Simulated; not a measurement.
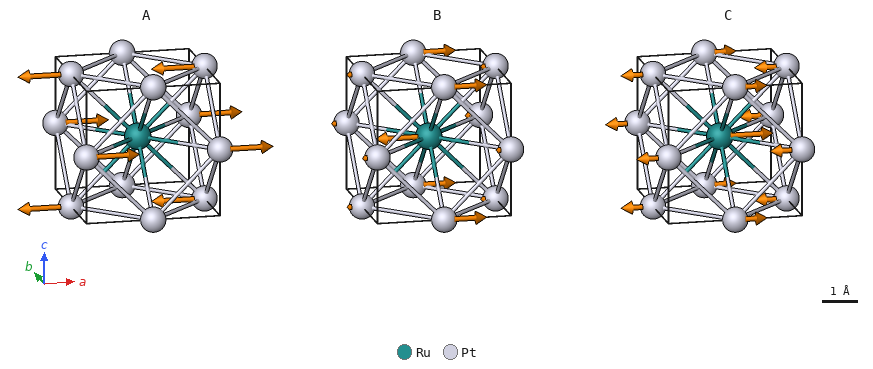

Modes of a crystal of RuPt3 (a generated structure), space group Pm-3m (No. 221), at the zone centre (one member of each degenerate set). Displacements are drawn as orange arrows; their common scale and sign are arbitrary. A ball-and-stick model of the cell of the calculation, seen from a free direction.

Level of theory: DFT PBE, scalar-relativistic, plane waves, PAW.

The frequencies depend somewhat on the k-mesh and the smearing.

### Give the symmetry species and the selection rules of each.

A is T₂u, silent by symmetry (neither infrared- nor Raman-active) (119 cm⁻¹). B is T₁u, infrared-active by symmetry (147 cm⁻¹). C is T₁u, infrared-active by symmetry (185 cm⁻¹). The crystal has a centre of inversion, so no mode is both. In a metal the free carriers screen the infrared response.

The PBE phonon run behind this took 27 min on one thread of Intel Xeon 6975P-C (Granite Rapids), with a peak memory of 1.7 GiB. The host was shared with other jobs. The program was a development build.
